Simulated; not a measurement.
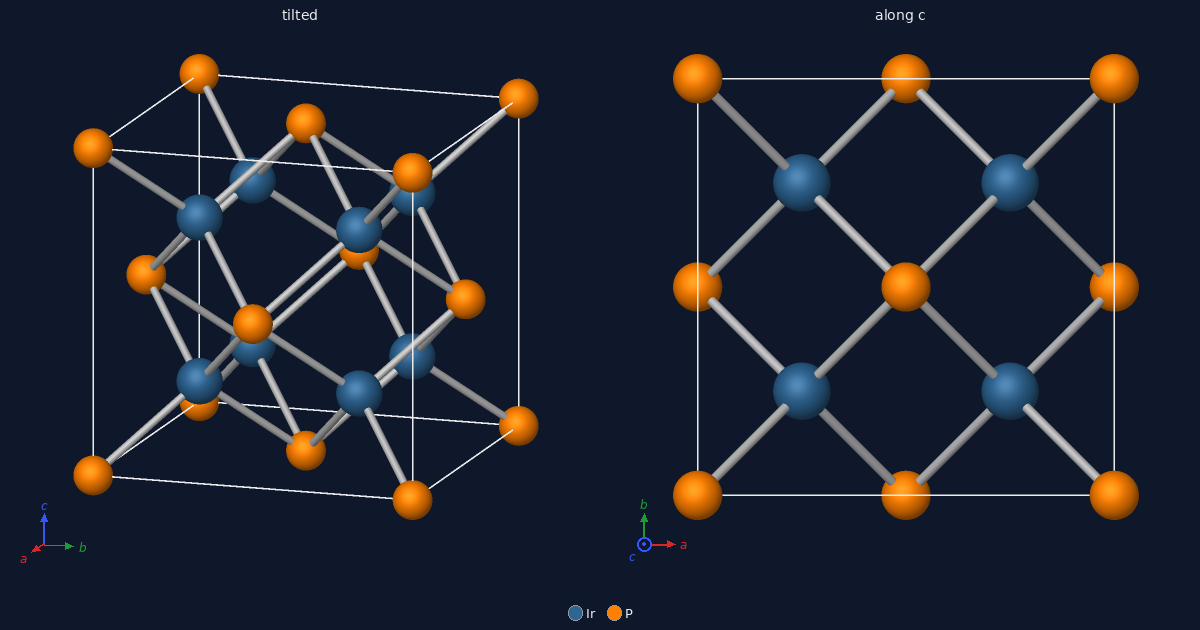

Ball-and-stick drawing of the structure, looking slightly off an axis and along the c axis. Lines trace the edges of the conventional unit cell. Cell: a = 5.60 Å, b = 5.60 Å, c = 5.60 Å, α = 90.00°, β = 90.00°, γ = 90.00°.

The structure is a generated cell, made by putting these elements into a known structure type (the compound may or may not exist in this form); no relaxation was done. The program was used for an electronic-structure calculation on it.

Describe the arrangement of the atoms.

Chemical formula PIr2. The lattice is face-centred cubic and the space group Fm-3m (No. 225). This arrangement goes by the name fluorite (CaF₂ type). In the cell are 4 P, 8 Ir, which makes 4 formula units. Ir bonds to four P in a tetrahedral arrangement at about 2.4 Å. Each P has eight Ir in a cubic arrangement at about 2.4 Å. Some metal-metal contacts may not be counted. The bonds build a three-dimensional framework.

Level of theory and settings: DFT, PAW plane waves, r2SCAN, spin-orbit, plane waves up to 500 eV, k-points about 0.19 Å⁻¹ apart, Fermi-Dirac smearing of 0.1 eV, no moments seeded, so the run stays non-magnetic, spinor wavefunctions.

What is the electronic character?

No gap: in this calculation bands cross the Fermi level.

Give the Bader charge of each element.

P +0.30 e; Ir -0.15 e.

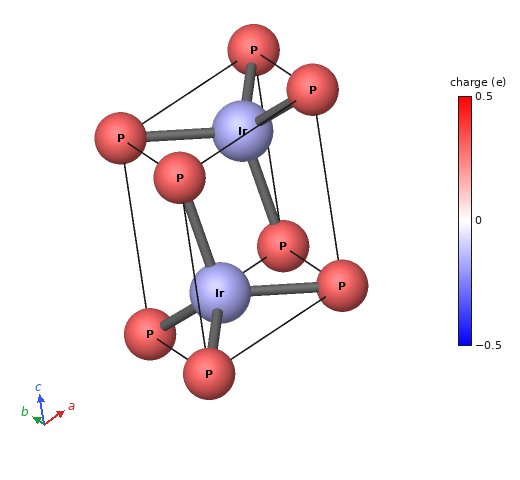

The atoms coloured by those charges. The run's cell of 3 atoms is drawn, so axes and origin can differ from the first picture.

Is this an equilibrium geometry for the method given?

No. All forces vanish to within 0.01 eV/Å. The pressure is -7.4 GPa, so the cell would contract.

Timing: the run behind this (3 atoms in its input) took 49 s of wall time on 2 threads (processor not recorded). The program was a development build.
